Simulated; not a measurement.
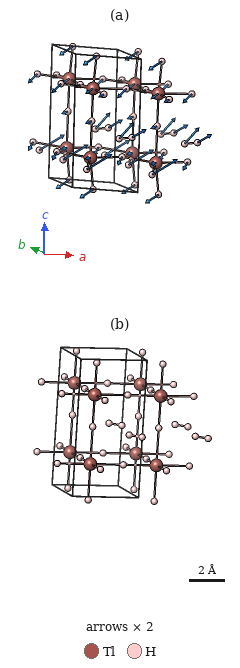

The structure of crystalline TlH4 (a generated structure, set up in P1) (coarse preliminary run) before (top) and after (bottom) a relaxation, at one scale. The blue arrows give the displacements (the part carried along by the change of the cell is left out), 2 times their true length.

Style: ball-and-stick. Shown: the cell of the calculation, repeated 2 × 2 × 1 with one cell outlined, slightly off an axis.

All numbers below come from an electronic-structure code, DFT PBE, scalar-relativistic, plane waves, PAW.

The input:
```yaml
crystal:
  lattice:
    - [3.9002657431, 0.0, 0.0]
    - [-0.3450542426, 4.0800237578, 0.0]
    - [-0.8287795591, -0.6595447811, 7.7527763574]
  atoms:
    - { symbol: Tl, position: [0.4315168206, 0.4594344861, 0.2054895806] }
    - { symbol: Tl, position: [0.4541760673, 0.4855645786, 0.7244322221] }
    - { symbol: H, position: [0.2120710658, 0.0021243623, 0.14197385] }
    - { symbol: H, position: [0.8944905435, 0.0108952192, 0.4080416518] }
    - { symbol: H, position: [0.5133643971, 0.5395664001, 0.9645584735] }
    - { symbol: H, position: [0.4447342533, 0.479670179, 0.4798134396] }
    - { symbol: H, position: [0.7074447385, 0.0358503832, 0.3900158413] }
    - { symbol: H, position: [0.4415902178, 0.9870622209, 0.71638293] }
    - { symbol: H, position: [0.9401654619, 0.5266377944, 0.2269766394] }
    - { symbol: H, position: [0.9604464341, 0.4731943761, 0.7423153718] }
basis:
  ecutwfc: 420
kpoints:
  mp_grid: { grid: [4, 4, 2] }
hamiltonian:
  xc: pbe
scf:
  occupations: { method: gaussian, width: 0.1 }
  lower_state_search: "off"
output:
  forces: true
  stress: true
  eigenvalues: true
relax:
  adjacent_minimum: "off"
  f_tol: 0.04
  max_steps: 70
  cell: { stress_tol: 0.4 }
```

Launched with:
```bash
dft run input.yaml --threads 1 --pin off --max-ram 2560MiB --backend cpu --events-out ev --progress --plain --runs-dir out
```

Q: Describe what moved and what it gained.

A: H3 moves most relative to the cell: 0.87 Å along [3 0 1]. By element the largest moves are H 0.87 Å, Tl 0.29 Å. The volume changes by +2.1 %, with a 3.900 → 3.963 Å (+1.6 %), b 4.095 → 3.975 Å (−2.9 %), c 7.825 → 7.993 Å (+2.2 %), α 94.3° → 90.3°, β 96.1° → 90.4°, γ 94.8° → 90.4°. Near-neighbour distances that change, for instance: Tl1–H3 2.513 → 1.988 Å, Tl1–H5 1.992 → 2.101 Å, Tl2–H8 2.064 → 1.987 Å, Tl2–H8 (another image) 2.034 → 1.988 Å. New near contacts form: Tl1–H3 (2.51 → 1.99 Å). Bond angles that change, for instance: H3–Tl1–H9 117.4° → 89.8°, Tl1–H5–Tl2 158.0° → 179.6°, H9–Tl1–H9 162.0° → 179.6°. The space group, which depends on the tolerance, stays P1 (No. 1). Over 8 accepted moves (10 points after the start) the energy falls by 70.8 meV per atom. Largest force component: 0.58 eV/Å at the start, 0.0082 eV/Å at the end. Pressure: 0.24 GPa at the start and 0.04 GPa at the end. The line search rejected the trial step at point 5 of the run, counted from 0. The SCF was repeated once at an unchanged geometry on a basis and grid sized afresh for the cell, which shifted the energy by 0.9 meV per atom at most.

Limits of the set-up: the k-point mesh may be coarse for a cell with partly filled bands.

Cost: the PBE cell relaxation behind this (10 atoms in its input) took 1.8 min of wall time on one thread of Intel Xeon at 2.7 GHz, with a peak memory of 0.38 GiB. The host was shared with other jobs. The program was a development build.
